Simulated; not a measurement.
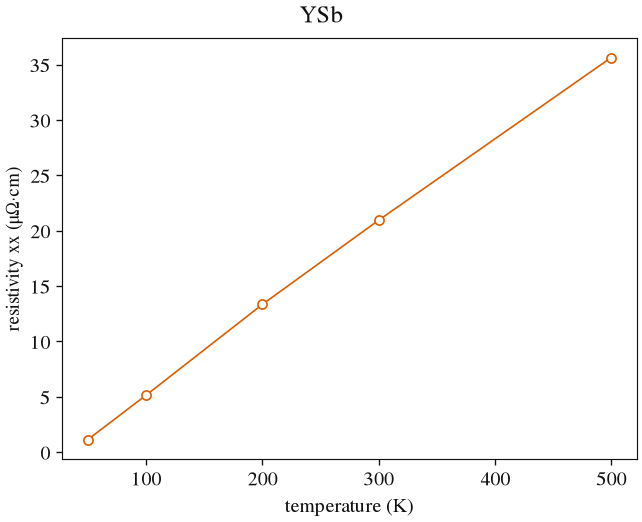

The figure shows the resistivity xx against temperature for YSb, space group Fm-3m (No. 225) (cell built by us, not taken from a database).

Cell as given: a = 4.386 Å, b = 4.386 Å, c = 4.386 Å, α = 60.00°, β = 60.00°, γ = 60.00°; 2 atoms.

How it was computed, with an electronic-structure code: plane-wave density functional theory, PAW datasets, Methfessel-Paxton smearing 0.2 eV: resistivity and Hall coefficient from the Boltzmann equation with scattering by harmonic phonons alone, displaced supercell. Level: PBE, no spin polarisation.

PAW set soft_2; wave cutoff 420 eV; k mesh 10×10×10; supercell (2, 2, 2); fine mesh 20×20×20.

The resistivity zz equals the resistivity xx.

Give the values behind the plot as a table.

```csv
temperature (K),resistivity xx (μΩ·cm)
50,1.1
100,5.1
200,13.3
300,20.9
500,35.6
```

Caveats: no spin-orbit coupling, which matters for these elements; not converged in the fine mesh; small supercell, couplings not converged in it.

Timing: the PBE phonon run behind this took 57 s of wall time on 8 threads of AMD EPYC 7R43 (Zen 3), with a peak memory of 3.1 GiB. The host was shared with other jobs. The program was a development build.
